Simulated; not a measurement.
# Nb5N: what the fields show

```
Nb N
1.0
     7.56309    0.00000    0.00000
     0.00000    0.00000   -7.56309
     0.00000    7.56309    0.00000
Nb N
20 4
Direct
  0.75000 0.75000 0.25000
  0.25000 0.75000 0.75000
  0.25000 0.25000 0.25000
  0.75000 0.25000 0.75000
  0.37686 0.87686 0.12314
  0.87686 0.87686 0.62314
  0.87686 0.37686 0.12314
  0.37686 0.37686 0.62314
  0.37686 0.62314 0.37686
  0.87686 0.62314 0.87686
  0.87686 0.12314 0.37686
  0.37686 0.12314 0.87686
  0.12314 0.87686 0.37686
  0.62314 0.87686 0.87686
  0.62314 0.37686 0.37686
  0.12314 0.37686 0.87686
  0.12314 0.62314 0.12314
  0.62314 0.62314 0.62314
  0.62314 0.12314 0.12314
  0.12314 0.12314 0.62314
  0.50000 0.50000 0.00000
  0.00000 0.50000 0.50000
  0.00000 0.00000 0.00000
  0.50000 0.00000 0.50000
```

Space group F-43m; a structure generated by program, which may or may not match a known phase.

Theory: DFT PBE, scalar-relativistic, plane waves, PAW.

The density is the valence pseudo-density of a PAW calculation; it isn't the true density close to the nuclei.

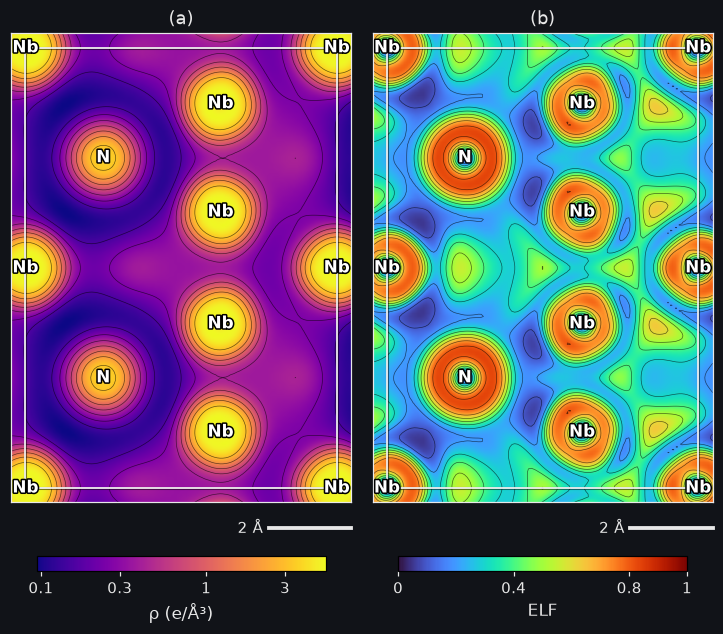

Figure 1. (a) valence charge density (pseudo); (b) electron localisation function on the (101) plane of the conventional cell.

What do the fields say about this system?

Answer.
- Atoms in the plane: Nb and N.
- Nb–Nb (2.63 Å): the density is about 0.42 e/Å³ at the midpoint; the ELF is about 0.25 at the midpoint; no localised pair shows between them.
- Nb–N (3.14 Å): the density is about 0.12 e/Å³ at the midpoint; the ELF is about 0.10 at the midpoint: no shared electron pair shows on this line.
- Nb–Nb (2.71 Å): the density is about 0.39 e/Å³ at the midpoint; the ELF is about 0.30 at the midpoint (no localised pair shows between them).
- Nb–N (3.27 Å): ρ at the midpoint is about 0.09 e/Å³; the ELF is about 0.10 at the midpoint; no shared electron pair shows on this line.
- Between the atoms the lowest density in this plane is 0.09 e/Å³.
- The features right at Nb lie inside the PAW spheres, where the map follows smoothed inner orbitals and isn't to be read closely.

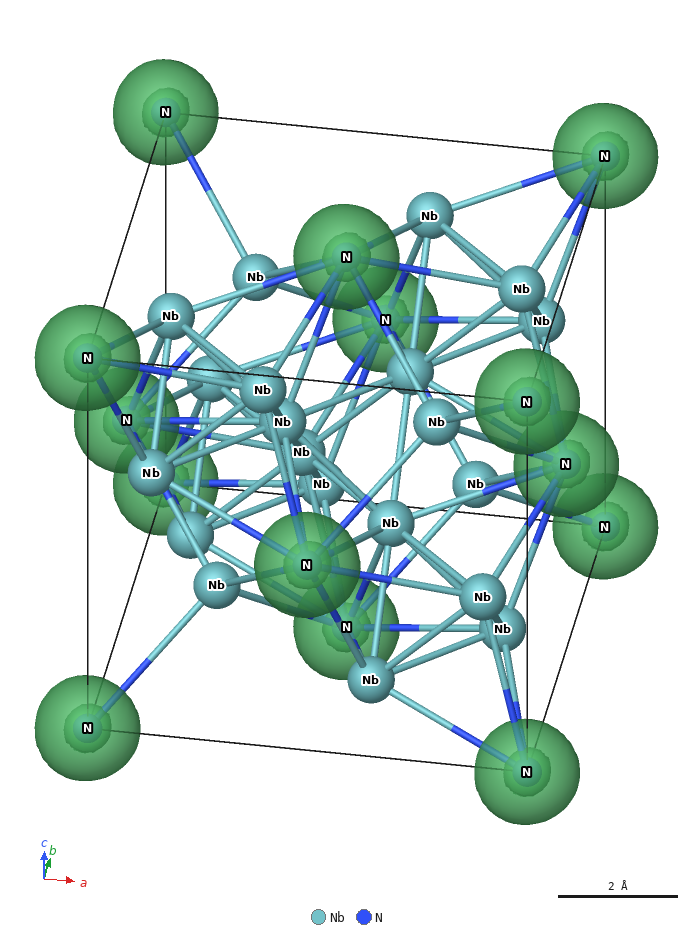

Figure 2. Isosurface of the ELF at 0.7 (green), seen at an oblique angle. Only the valence region is drawn (cores and ρ < 0.01 e/Å³ removed). Sticks mark near contacts.

Describe the localisation domains.

Answer. The ELF exceeds this value in four regions wrapped around N (the valence shell of each), counted in one cell of 24 atoms. Regions shared between cells count once.

Metal or insulator at this level of theory?

Answer. It has no gap at the Fermi level in this calculation; for some compounds with open d or f shells that is a failure of the functional, or of the magnetic order tried, and not a property.

The PBE cell relaxation behind this (6 atoms in its input) needed 53 s on one thread of Arm Neoverse V1, with a peak memory of 0.39 GiB. Command: `dft run input.yaml --threads 1 --pin off --max-ram 2560MiB --backend cpu --events-out ev --progress --plain --runs-dir out`. The host was shared with other jobs. The program was a development build.
